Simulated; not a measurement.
Geometry relaxation, with input and output: B5N (part 2 of 2)

B5N (I4/mmm, 6 atoms in the cell); DFT PBE, scalar-relativistic, plane waves, PAW, no spin polarisation; cutoff 420 eV, 12×12×12 k-mesh, Gaussian smearing of 0.1 eV. The structure was made by a generator, so it may or may not be a known phase.

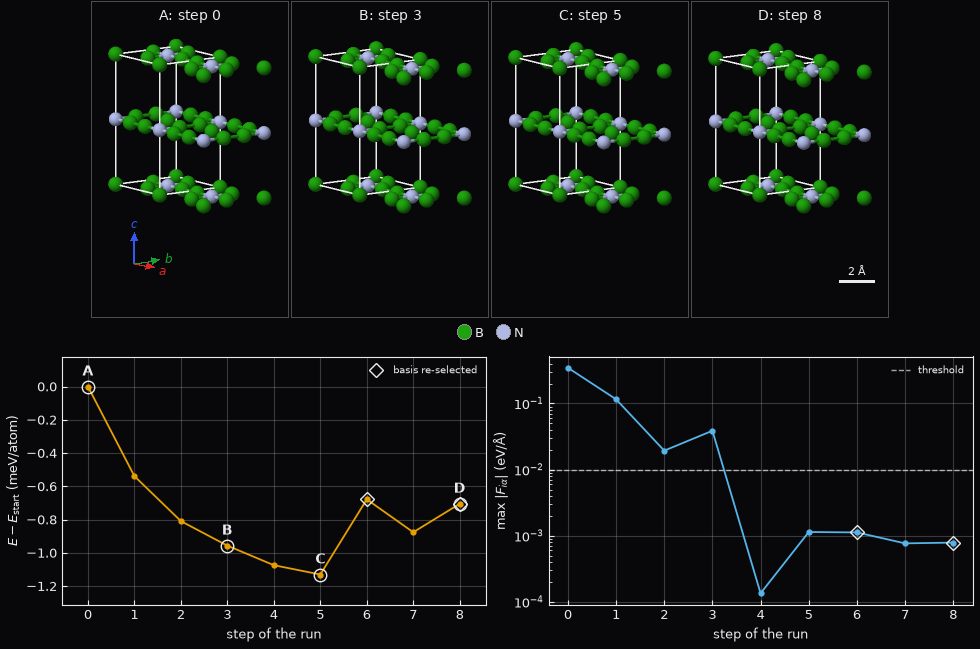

Figure 1. Frames of the relaxation (ball-and-stick view of the cell 2 times as large as that of the calculation, set on its symmetry axes, repeated 2 × 1 × 1, seen at an oblique angle) above the curves, on which the letters mark them (the first geometry is step 0 here and step 1 in the log).

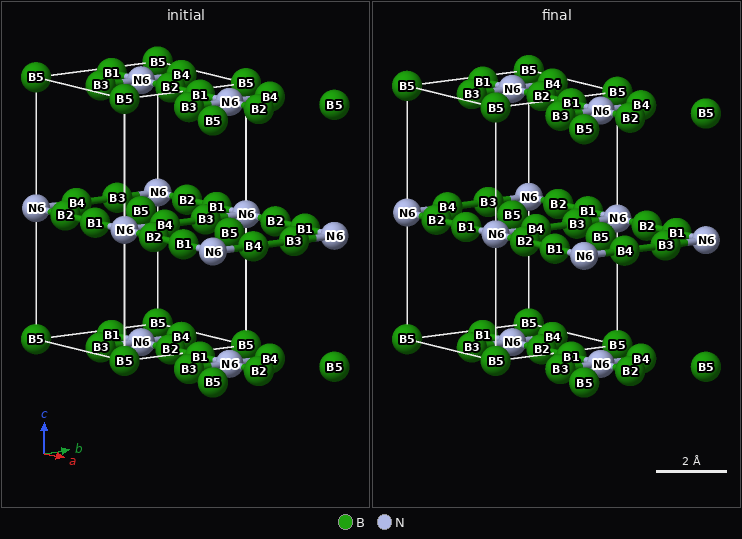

Figure 2. Before (left) and after (right) the relaxation, at one scale (ball-and-stick view of the cell 2 times as large as that of the calculation, set on its symmetry axes, repeated 2 × 1 × 1, seen at an oblique angle). No atom moves by more than 0.005 Å relative to the cell. The volume changes by −3.0 %, with a = b 4.344 → 4.351 Å (+0.2 %), c 7.694 → 7.441 Å (−3.3 %). Distances before and after: B1–B2 1.455 → 1.464 Å. The space group stays I4/mmm (No. 139). Over 6 geometry steps the energy falls by 0.9 meV per atom. Largest force component: 0.35 eV/Å at the start, 0.00079 eV/Å at the end. The pressure goes from 0.51 to −0.02 GPa. 1 further SCF at an unchanged geometry re-selected the plane-wave basis for the new cell. The energy change given includes the shifts at the re-selections in mid-walk, which come without any move. A last SCF at the same geometry on a re-selected plane-wave basis shifts the energy by +0.2 meV per atom. (Atoms are counted from 1 in the order of the input.)

```
basis re-selected at this cell: Δ(F+E_penalty+E_count) = +1.027e-3 eV, ΔP = -0.011 GPa vs the last step (what re-selecting the basis moved, of the pressure what is left beyond the Pulay correction that the steps carried, after the strain that the cell walked since its last selection, with what the two solves' SCF thresholds leave and, on support functions, any second-order correction that the steps lacked; it is no measure of the basis error at this ecutwfc). This SCF's stress stands 2.31e-2 GPa from its target on what of the cell is left free (relax.cell.stress_tol is 5.00e-2 GPa) and its largest allowed force component is 7.89e-4 eV/Å (relax.f_tol is 1.00e-2 eV/Å): within both
SCF converged after 4 iterations
Free energy (F): -1154.662543 eV
Harris-Foulkes:  -1154.662543 eV  (|F-HF|=3.62e-11)
Internal energy: -1154.655230 eV  (E = F + TS)
E sigma→0 (E₀):  -1154.658886 eV
Entropy (-TS):   -0.007314 eV (-1.219 meV/atom)
Fermi energy:    4.924674 eV
--- Per-component energies (eV) ---
  E_band       = -69.938318
  E_kinetic    = 362.138085
  E_local      = -714.162518  (includes V_loc(G=0)·N_el)
  E_nonlocal   = 107.960167
  E_hartree    = 231.887525
  E_xc         = -212.420969
  E_vxc        = -255.948389  (∫ρ·V_xc dr)
  E_paw        = -521.273022  (= ΣΔE_a)
  E_vpaw       = -33.700710  (= ΣTr[D̂ρ^β])
  E_aug_tail   = 0.000100  (compensation charges beyond the density's cutoff)
  E_ewald      = -408.784597
  E_smearing   = -0.007314  (= −TS)
  E_closure    = -0.000000  (closes the sum)
  Σ components = -1154.662543   (vs F -1154.662543, Δ=0.00e0)
--- Forces (eV/Å), atoms counted from 1 ---
  atom   1  B      0.00078895     0.00000000     0.00000000
  atom   2  B     -0.00078895     0.00000000    -0.00000000
  atom   3  B      0.00000000     0.00078895     0.00000000
  atom   4  B     -0.00000000    -0.00078895     0.00000000
  atom   5  B     -0.00000000     0.00000000     0.00000000
  atom   6  N     -0.00000000    -0.00000000     0.00000000
  max |Σ_I F_I| component: 2.06e-18 eV/Å
--- Stress (GPa, compression-positive) ---
       -0.015896      -0.000000       0.000000
       -0.000000      -0.015896      -0.000000
        0.000000       0.000000      -0.023070
  P = ⅓ Tr σ = -0.0183 GPa (-0.183 kbar)
--- Band table (eV; the first three rows and the last of 163) ---
  k-point 0: bands = ["-16.7274", "-7.6916", "-7.6916", "-5.9573", "-2.7038", "-2.7014", "1.5967", "1.5967", "3.3620", "3.6971", "4.4714", "4.7217", "7.3107", "7.3107", "8.5596", "9.0964"]
  k-point 1: bands = ["-16.7215", "-7.7828", "-7.7122", "-5.7604", "-2.7505", "-2.6724", "0.6953", "1.8149", "3.5491", "4.2829", "4.3753", "4.5979", "7.6610", "7.8119", "8.6369", "8.8869"]
  k-point 2: bands = ["-16.7055", "-7.9525", "-7.7686", "-5.2918", "-2.8607", "-2.5948", "-0.6321", "2.4300", "3.7363", "3.8496", "3.9385", "6.0817", "8.1492", "8.6375", "8.8820", "8.8998"]
  k-point 162: bands = ["-16.6980", "-7.7415", "-7.7415", "-5.6566", "-3.3971", "-2.9552", "1.5153", "1.5153", "3.2348", "3.5322", "3.8391", "6.0867", "8.6430", "8.6430", "9.0386", "10.5386"]
--- Relaxed structure (7 steps of the walk, 7 accepted, 2 SCFs on fresh bases) ---
  F+E_penalty+E_count = -1154.66254327 eV   max|allowed force component| = 7.889e-4 eV/Å   (the final SCF, on the basis selected at the relaxed cell)
  cell:  # Å, volume = 70.4325 Å³
    - [-2.1754544331456427, 2.1754544331456427, 3.720603238934221]
    - [2.1754544331456427, -2.1754544331456427, 3.720603238934221]
    - [2.1754544331456427, 2.1754544331456427, -3.720603238934221]
  atoms:
    - { symbol: B, position: [0.5, 0.16826362512845822, 0.6682636251284582] }
    - { symbol: B, position: [0.5000000000000001, 0.831736374871542, 0.33173637487154184] }
    - { symbol: B, position: [0.16826362512845822, 0.5, 0.6682636251284582] }
    - { symbol: B, position: [0.831736374871542, 0.5000000000000001, 0.33173637487154184] }
    - { symbol: B, position: [7.279738882768473e-21, 1.637998377472569e-20, 2.3659722657494162e-20] }
    - { symbol: N, position: [0.5000000000000001, 0.5000000000000001, 2.365972265749196e-20] }
```

**Trajectory as extended XYZ (Å, eV, eV/Å), 9 frames, from step=1 to step=9**
```
6
Lattice="-2.1719 2.1719 3.8470 2.1719 -2.1719 3.8470 2.1719 2.1719 -3.8470" Properties=species:S:1:pos:R:3:forces:R:3 step=1 energy=-1154.65831 pressure_GPa=0.51
B     0.7277    2.1719    0.0000    0.3468   0.0000   0.0000
B     1.4442    0.0000    3.8470   -0.3468   0.0000   0.0000
B     2.1719    0.7277    0.0000    0.0000   0.3468   0.0000
B     0.0000    1.4442    3.8470    0.0000  -0.3468   0.0000
B     0.0000    0.0000    0.0000    0.0000   0.0000   0.0000
N     0.0000    0.0000    3.8470    0.0000   0.0000   0.0000
6
Lattice="-2.1741 2.1741 3.8275 2.1741 -2.1741 3.8275 2.1741 2.1741 -3.8275" Properties=species:S:1:pos:R:3:forces:R:3 step=2 energy=-1154.66155 pressure_GPa=0.13
B     0.7305    2.1741    0.0000    0.1158   0.0000   0.0000
B     1.4436    0.0000    3.8275   -0.1158   0.0000   0.0000
B     2.1741    0.7305    0.0000    0.0000   0.1158   0.0000
B     0.0000    1.4436    3.8275    0.0000  -0.1158   0.0000
B     0.0000    0.0000    0.0000    0.0000   0.0000   0.0000
N     0.0000    0.0000    3.8275    0.0000   0.0000   0.0000
6
Lattice="-2.1753 2.1753 3.7978 2.1753 -2.1753 3.7978 2.1753 2.1753 -3.7978" Properties=species:S:1:pos:R:3:forces:R:3 step=3 energy=-1154.66317 pressure_GPa=-0.06
B     0.7322    2.1753    0.0000   -0.0194   0.0000   0.0000
B     1.4431    0.0000    3.7978    0.0194   0.0000   0.0000
B     2.1753    0.7322    0.0000    0.0000  -0.0194   0.0000
B     0.0000    1.4431    3.7978    0.0000   0.0194   0.0000
B     0.0000    0.0000    0.0000    0.0000   0.0000   0.0000
N     0.0000    0.0000    3.7978    0.0000   0.0000   0.0000
6
Lattice="-2.1755 2.1755 3.7761 2.1755 -2.1755 3.7761 2.1755 2.1755 -3.7761" Properties=species:S:1:pos:R:3:forces:R:3 step=4 energy=-1154.66405 pressure_GPa=-0.06
B     0.7324    2.1755    0.0000   -0.0387   0.0000   0.0000
B     1.4431    0.0000    3.7761    0.0387   0.0000   0.0000
B     2.1755    0.7324    0.0000    0.0000  -0.0387   0.0000
B     0.0000    1.4431    3.7761    0.0000   0.0387   0.0000
B     0.0000    0.0000    0.0000    0.0000   0.0000   0.0000
N     0.0000    0.0000    3.7761    0.0000   0.0000   0.0000
6
Lattice="-2.1755 2.1755 3.7586 2.1755 -2.1755 3.7586 2.1755 2.1755 -3.7586" Properties=species:S:1:pos:R:3:forces:R:3 step=5 energy=-1154.66476 pressure_GPa=-0.02
B     0.7321    2.1755    0.0000    0.0001   0.0000   0.0000
B     1.4434    0.0000    3.7586   -0.0001   0.0000   0.0000
B     2.1755    0.7321    0.0000    0.0000   0.0001   0.0000
B     0.0000    1.4434    3.7586    0.0000  -0.0001   0.0000
B     0.0000    0.0000    0.0000    0.0000   0.0000   0.0000
N     0.0000    0.0000    3.7586    0.0000   0.0000   0.0000
6
Lattice="-2.1755 2.1755 3.7488 2.1755 -2.1755 3.7488 2.1755 2.1755 -3.7488" Properties=species:S:1:pos:R:3:forces:R:3 step=6 energy=-1154.66510 pressure_GPa=-0.00
B     0.7321    2.1755    0.0000    0.0011   0.0000   0.0000
B     1.4434    0.0000    3.7488   -0.0011   0.0000   0.0000
B     2.1755    0.7321    0.0000    0.0000   0.0011   0.0000
B     0.0000    1.4434    3.7488    0.0000  -0.0011   0.0000
B     0.0000    0.0000    0.0000    0.0000   0.0000   0.0000
N     0.0000    0.0000    3.7488    0.0000   0.0000   0.0000
6
Lattice="-2.1755 2.1755 3.7488 2.1755 -2.1755 3.7488 2.1755 2.1755 -3.7488" Properties=species:S:1:pos:R:3:forces:R:3 step=7 energy=-1154.66238 pressure_GPa=-0.06
B     0.7321    2.1755    0.0000    0.0011   0.0000   0.0000
B     1.4434    0.0000    3.7488   -0.0011   0.0000   0.0000
B     2.1755    0.7321    0.0000    0.0000   0.0011   0.0000
B     0.0000    1.4434    3.7488    0.0000  -0.0011   0.0000
B     0.0000    0.0000    0.0000    0.0000   0.0000   0.0000
N     0.0000    0.0000    3.7488    0.0000   0.0000   0.0000
6
Lattice="-2.1755 2.1755 3.7206 2.1755 -2.1755 3.7206 2.1755 2.1755 -3.7206" Properties=species:S:1:pos:R:3:forces:R:3 step=8 energy=-1154.66357 pressure_GPa=-0.01
B     0.7321    2.1755    0.0000    0.0008   0.0000   0.0000
B     1.4434    0.0000    3.7206   -0.0008   0.0000   0.0000
B     2.1755    0.7321    0.0000    0.0000   0.0008   0.0000
B     0.0000    1.4434    3.7206    0.0000  -0.0008   0.0000
B     0.0000    0.0000    0.0000    0.0000   0.0000   0.0000
N     0.0000    0.0000    3.7206    0.0000   0.0000   0.0000
6
Lattice="-2.1755 2.1755 3.7206 2.1755 -2.1755 3.7206 2.1755 2.1755 -3.7206" Properties=species:S:1:pos:R:3:forces:R:3 step=9 energy=-1154.66254 pressure_GPa=-0.02
B     0.7321    2.1755    0.0000    0.0008   0.0000   0.0000
B     1.4434    0.0000    3.7206   -0.0008   0.0000   0.0000
B     2.1755    0.7321    0.0000    0.0000   0.0008   0.0000
B     0.0000    1.4434    3.7206    0.0000  -0.0008   0.0000
B     0.0000    0.0000    0.0000    0.0000   0.0000   0.0000
N     0.0000    0.0000    3.7206    0.0000   0.0000   0.0000
```

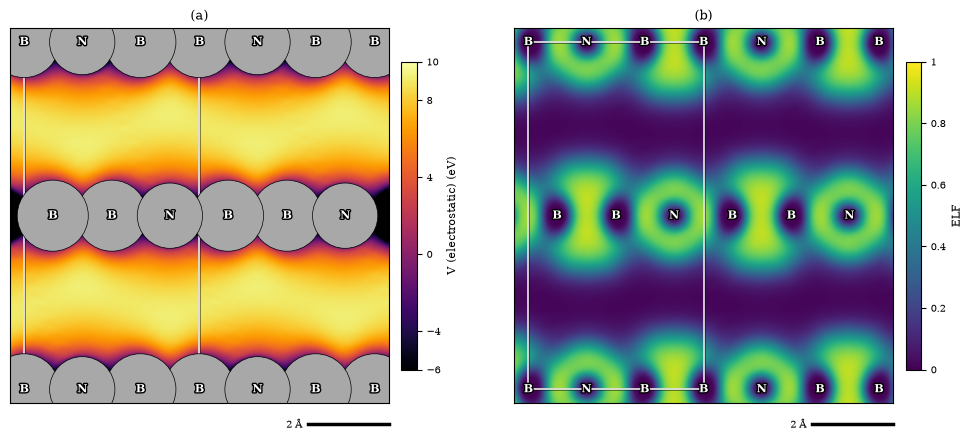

Figure 3. (a) electrostatic potential energy of an electron; (b) ELF on the (011̄) plane of the conventional cell. Grey discs, where drawn, cover atomic cores. The section cuts through B and N sites. Outside the cores the potential energy rises away from the atoms and is highest about 1.9 Å from the nearest atoms; outside the discs it spans about 14 eV, and its zero is arbitrary. The plotted fields are those of the smooth pseudo-waves, so they aren't physical inside the PAW spheres.

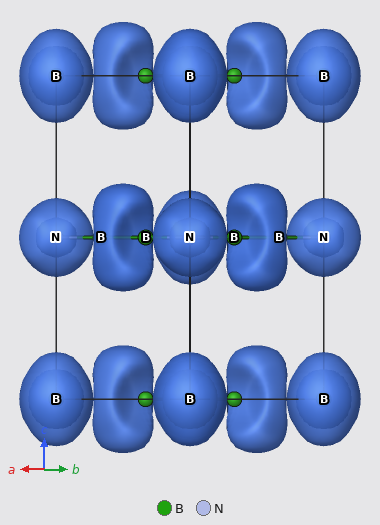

Figure 4. Isosurface of the ELF at 0.7 (blue), seen along [110]. Only the valence region is drawn (cores and ρ < 0.01 e/Å³ removed). Sticks mark near contacts. The outline is the cell set on symmetry axes. Profiles from the grid: B–N (1.44 Å): the ELF peaks at about 0.85 between the atoms (a shared but strongly polarised pair). B–B (1.46 Å): the ELF peaks at about 0.90 between the atoms (localised, shared-pair bonding).

This output came from the following input.

**Input**
```yaml
crystal:
  lattice:
    - [-2.1718815033, 2.1718815033, 3.8470447721]
    - [2.1718815033, -2.1718815033, 3.8470447721]
    - [2.1718815033, 2.1718815033, -3.8470447721]
  atoms:
    - { symbol: B, position: [0.5, 0.1675179951, 0.6675179951] }
    - { symbol: B, position: [0.5, 0.8324820049, 0.3324820049] }
    - { symbol: B, position: [0.1675179951, 0.5, 0.6675179951] }
    - { symbol: B, position: [0.8324820049, 0.5, 0.3324820049] }
    - { symbol: B, position: [0.0, 0.0, 0.0] }
    - { symbol: "N", position: [0.5, 0.5, 0.0] }
basis:
  ecutwfc: 420
kpoints:
  mp_grid: { grid: [12, 12, 12] }
hamiltonian:
  xc: pbe
scf:
  occupations: { method: gaussian, width: 0.1 }
output:
  forces: true
  stress: true
  eigenvalues: true
  write_density: true
  write_potential: true
  elf: true
  volumetric_format: npy
relax:
  adjacent_minimum: "off"
  f_tol: 0.01
  max_steps: 80
  cell: { stress_tol: 0.05 }
```

Launched with:
```bash
dft run input.yaml --threads 1 --pin off --max-ram 2560MiB --backend cpu --events-out ev --progress --plain --runs-dir out
```

**Summary**

```json
{"quantity": "outcome", "value": "converged"}
{"quantity": "space group (tolerance 0.01 Å)", "value": "I4/mmm (139)"}
{"quantity": "electrons treated", "value": "20"}
{"quantity": "free energy", "value": "−1154.6625 eV"}
{"quantity": "Fermi energy", "value": "4.925 eV"}
{"quantity": "gap on the k-point mesh", "value": "none (metallic)"}
{"quantity": "pressure", "value": "−0.02 GPa"}
{"quantity": "final volume", "value": "70.43 Å³"}
{"quantity": "largest force (length of the vector) at the end", "value": "0.001 eV/Å"}
{"quantity": "final cell", "value": "a = 4.828 Å, b = 4.828 Å, c = 4.828 Å, α = 126.43°, β = 126.43°, γ = 79.17°"}
{"quantity": "hardware", "value": "1 thread of Arm Neoverse V1, 24 GiB of memory available, shared host"}
{"quantity": "wall time", "value": "2.3 min"}
{"quantity": "peak memory", "value": "0.47 GiB"}
```
